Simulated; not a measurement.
Given this structure, the geometry relaxed with the program, DFT, BLYP, plane waves (420 eV) with PAW, scalar-relativistic; the starting structure was generated, so it need not be a known form of this composition, written in its standard cell:

```
CELL_PARAMETERS angstrom
4.92342 0.00000 0.00000
0.00000 4.92342 0.00000
0.00000 0.00000 4.92342
ATOMIC_POSITIONS crystal
Ru 0.00000 0.00000 0.00000
Ru 0.50000 0.50000 0.50000
Ru 0.25000 0.00000 0.50000
Ru 0.75000 0.00000 0.50000
Ru 0.50000 0.25000 0.00000
Ru 0.50000 0.75000 0.00000
Ru 0.00000 0.50000 0.25000
Ru 0.00000 0.50000 0.75000
```

Q: Predict the [111] zone-axis pattern (200 kV, kinematic, B = 0.8 Å²).

A: The spots form a hexagonal net with both shortest vectors at d = 3.48 Å, 60.0° apart. They are -1 1 0 (itself too weak to see) and -1 0 1 (itself too weak to see). The pattern has symmetry 6mm. Reflections such as 0 1 -1, 1 -1 0, 1 0 -1 are allowed by the space group alone, but for these atoms absent or too weak to see.

Strongest reflections with d > 1.07 Å, one of each family (|F|² from tabulated Gaussian fits of the electron scattering factors, times a small damping for the curvature of the Ewald sphere):

```json
{"hkl": "2 -1 -1", "d (Å)": "2.010", "I (strongest = 100)": "100"}
{"hkl": "3 -1 -2", "d (Å)": "1.316", "I (strongest = 100)": "37"}
```

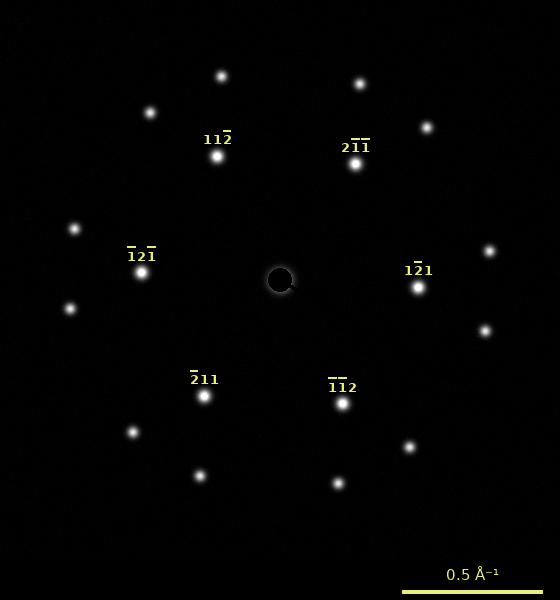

Calculated pattern, seen from the source side with [111] pointing towards the source.

Time and hardware: the BLYP relaxation behind this (8 atoms in its input) took 14 s on 4 threads of Arm Neoverse V2, with a peak memory of 0.56 GiB. Launch command: `dft run input.yaml --threads 4 --pin off --max-ram 8192MiB --backend cpu --events-out ev --progress --plain --runs-dir out`. The host was shared, and the program was a development build.
